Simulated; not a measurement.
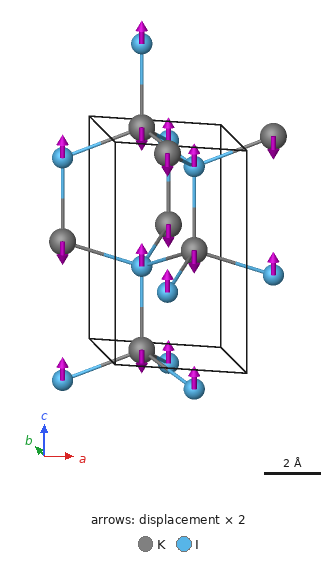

This is a relaxation of a crystal of KI (built on the BeO-186 type type). The starting structure is drawn; purple arrows show the displacements (the part carried along by the change of the cell is left out), magnified 2 times.

The picture is a ball-and-stick view of the cell of the calculation, seen slightly off an axis.

These are results of an electronic-structure code, DFT, PBEsol, plane waves, PAW, not measurements. (plane-wave cutoff 420 eV; k-point mesh 6 × 6 × 4; occupations fermi dirac; smearing width 0.03 eV; no spin polarisation; cell and atoms relaxed; force threshold 0.01 eV/Å; at most 120 steps)

> Describe the change and its energy.

The largest moves relative to the cell, 0.43 Å, are those of K and I atoms. By element the largest moves are I 0.43 Å, K 0.43 Å. The volume changes by +20.9 %, with a = b 5.019 → 5.976 Å (+19.1 %), c 8.151 → 6.952 Å (−14.7 %). Among the contacts that change: I–K 5.077 → 3.476 Å, I–K 3.075 → 3.476 Å, I–K 3.066 → 3.450 Å. New near contacts form: I–K (5.08 → 3.48 Å). Among the angles between lasting bonds that change: I–K–I 109.1° → 90.0°, K–I–K 109.1° → 90.0°, I–K–I 109.9° → 120.0°. The space group (tolerance 0.01 Å) goes from P6_3mc (No. 186) to P6_3/mmc (No. 194). After 14 accepted moves (17 points after the start) the energy has fallen by 239 meV per atom. The largest force component goes from 0.0076 to under 0.0001 eV/Å. Pressure: 4.87 GPa at the start and 0.00 GPa at the end. The line search rejected the trial step at point 11 of the run, counted from 0. The SCF was repeated twice at an unchanged geometry on a basis and grid sized afresh for the cell, which shifted the energy by 7.9 meV per atom at most. The run took 52 s on 2 threads of AMD EPYC 7R13 Processor (Zen 3), on a shared host, peak memory 0.62 GiB.
